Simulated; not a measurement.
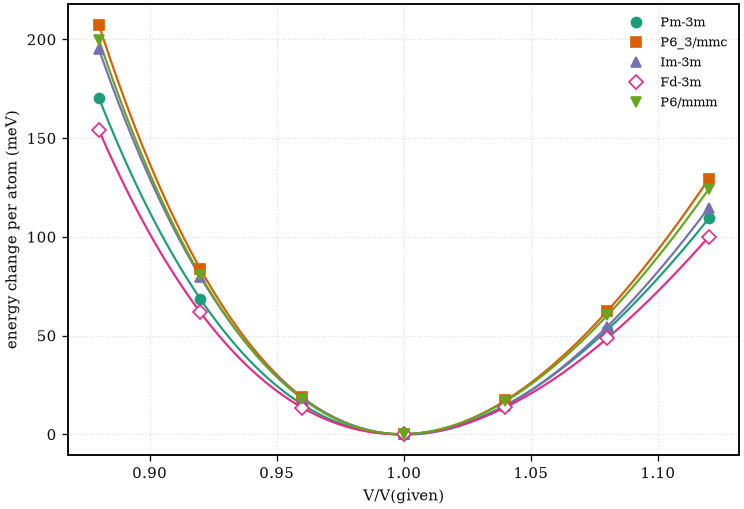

The plot gives the computed energy change per atom against V/V(given), with one curve for each structure, for Rh. Each energy curve has its own zero, so the curves don't rank the structures.

Calculation: plane-wave DFT, scalar-relativistic PAW made under PBE with cores redone for the functional, no dispersion; the given relaxed cell is scaled uniformly, energy at zero smearing counts from the unscaled cell, pressure at the given Fermi-Dirac smearing is positive in compression. Level: PBE, spin-polarised.

- wave cutoff: 420 eV
- smearing width: 0.05 eV

Settings that differ: Pm-3m: k mesh 14×14×14; P6_3/mmc: k mesh 15×15×8; Im-3m: k mesh 16×16×16; Fd-3m: k mesh 11×11×11; P6/mmm: k mesh 10×10×13; V(given) differs: Pm-3m 16.31 Å³/atom, P6_3/mmc 14.10 Å³/atom, Im-3m 14.51 Å³/atom, Fd-3m 20.96 Å³/atom, P6/mmm 14.44 Å³/atom.

Order the curves by fitted bulk modulus, smallest first.

Fd-3m 130, Pm-3m 184, Im-3m 226, P6/mmm 239, P6_3/mmc 255 GPa.

Note: search for a lower magnetic state is off.

The computed values:

Pm-3m:
```tsv
V/V(given)	energy change per atom (meV)
0.88	170
0.92	69
0.96	15
1.00	0
1.04	15
1.08	53
1.12	109
```

P6_3/mmc:
```tsv
V/V(given)	energy change per atom (meV)
0.88	207
0.92	84
0.96	19
1.00	0
1.04	17
1.08	62
1.12	129
```

Im-3m:
```tsv
V/V(given)	energy change per atom (meV)
0.88	195
0.92	80
0.96	19
1.00	0
1.04	14
1.08	54
1.12	115
```

Fd-3m:
```tsv
V/V(given)	energy change per atom (meV)
0.88	154
0.92	62
0.96	14
1.00	0
1.04	14
1.08	49
1.12	100
```

P6/mmm:
```tsv
V/V(given)	energy change per atom (meV)
0.88	200
0.92	81
0.96	18
1.00	0
1.04	17
1.08	60
1.12	124
```

Timing: 35 timed runs behind this (PBE equation of state) took 1.5 to 24 s of wall time each (median 4.8 s), on 2 threads of various AMD EPYC, Arm Neoverse and Intel Xeon processors. Launch command: `dft run input.yaml --threads 2 --pin off --max-ram 6144MiB --backend cpu --events-out ev --progress --plain --runs-dir out`. The hosts were shared, so the times are rough. The program was a development build.
